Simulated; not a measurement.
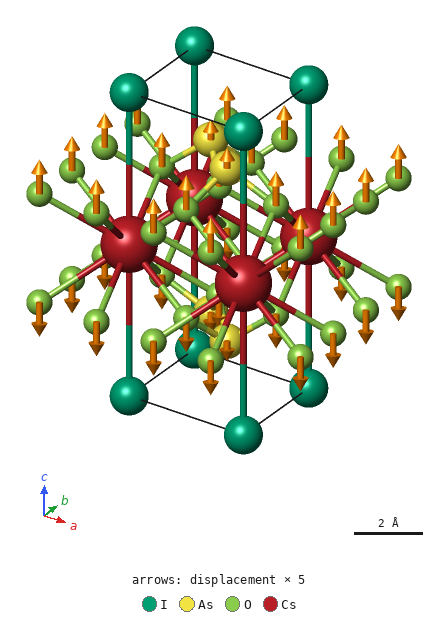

A relaxation of solid CsAs$_{4}$IO$_{6}$ (a generated structure, set up in P6/mmm). The starting structure is drawn; orange arrows show the displacements (the part carried along by the change of the cell is left out), magnified 5 times.

The picture is a ball-and-stick view of the cell of the calculation, reduced to other axes, seen slightly off an axis. Lengths and directions refer to the drawn axes.

The start is a swapped structure.

Level of theory: DFT, PAW plane waves, r2SCAN. Settings: plane-wave cutoff 500 eV; k-point mesh 6 × 6 × 4; occupations fermi dirac; smearing width 0.0239 eV; no spin polarisation; cell and atoms relaxed; force threshold 0.03 eV/Å; at most 40 steps.

Question: Which element moves most?

Answer: Oxygen: up to 0.21 Å, against 0.13 Å for arsenic.

Question: What did the optimiser do to the structure, and how much energy did it gain?

Answer: The largest moves relative to the cell, 0.21 Å, are those of O atoms. Largest moves by element: O 0.21 Å, As 0.13 Å. I and Cs stay in place. The volume changes by +1.8 %, with a = b 5.416 → 5.311 Å (−1.9 %), c 9.404 → 9.960 Å (+5.9 %). Among the contacts that change: Cs–I 4.702 → 4.980 Å, Cs–O 3.189 → 3.323 Å, As–O 1.854 → 1.814 Å. Among the angles between lasting bonds that change: Cs–O–Cs 116.2° → 106.1°, As–O–Cs 106.5° → 108.7°. The space group stays P6/mmm (No. 191). The energy falls by 0.336 eV per cell of the calculation in 5 accepted moves (7 points after the start). The largest force component goes from 1.2 to 0.00012 eV/Å. The pressure goes from −3.61 to 0.00 GPa. The SCF was repeated twice at an unchanged geometry on a basis and grid sized afresh for the cell, which shifted the energy by 1.0 meV per cell of the calculation at most.

Cost: the run behind this (12 atoms in its input) took 4.6 min (wall time) on 2 threads of Arm Neoverse V1, with a peak memory of 1.4 GiB. Command: `dft run input.yaml --threads 2 --pin off --max-ram 3584MiB --backend cpu --events-out ev --progress --plain --runs-dir out`. The host was shared with other jobs. The program was a development build.
